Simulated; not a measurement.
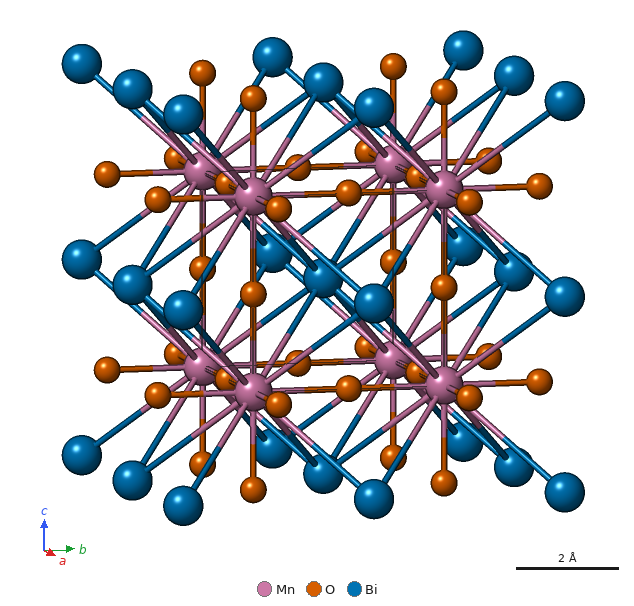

Ball-and-stick representation of a periodic structure, projected slightly off an axis. One simulation cell is framed, with atoms on its boundary repeated. Bonded atoms from the next cells complete the picture.

Computational set-up: DFT, PAW plane waves, PBEsol+U, plane waves up to 420 eV, a 6×6×6 k-point mesh, Fermi-Dirac smearing of 0.1 eV, U_eff = 4.44 eV on Mn d, collinear spins. The state is ferromagnetic.

What are the atomic charges by Bader's partition?

Answer. Mn +1.76 e; Bi +1.80 e; O -1.19 e.

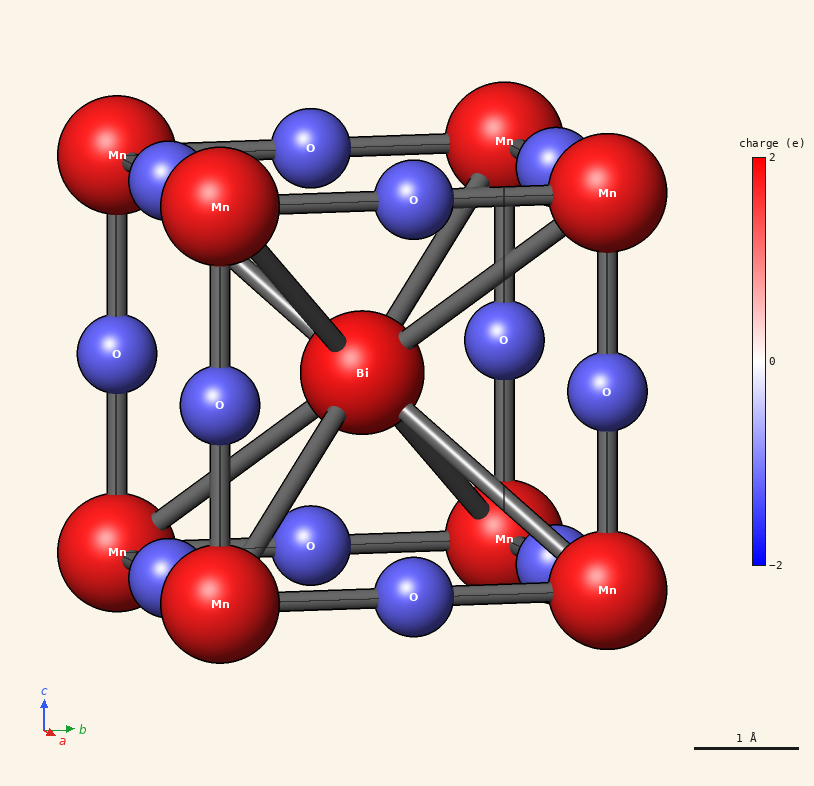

The atoms coloured by those charges.

Provenance: a generated cell, made by putting these elements into a known structure type (the compound may or may not exist in this form). Relaxation method: unnamed code, DFT, PAW plane waves, PBEsol+U.

The run behind this (5 atoms in its input) took 65 s of wall time on 2 threads (processor not recorded). Launch command: `dft run input.yaml --threads 2 --pin off --max-ram 4096MiB --backend cpu --events-out ev --progress --plain --runs-dir out`. The program was a development build.
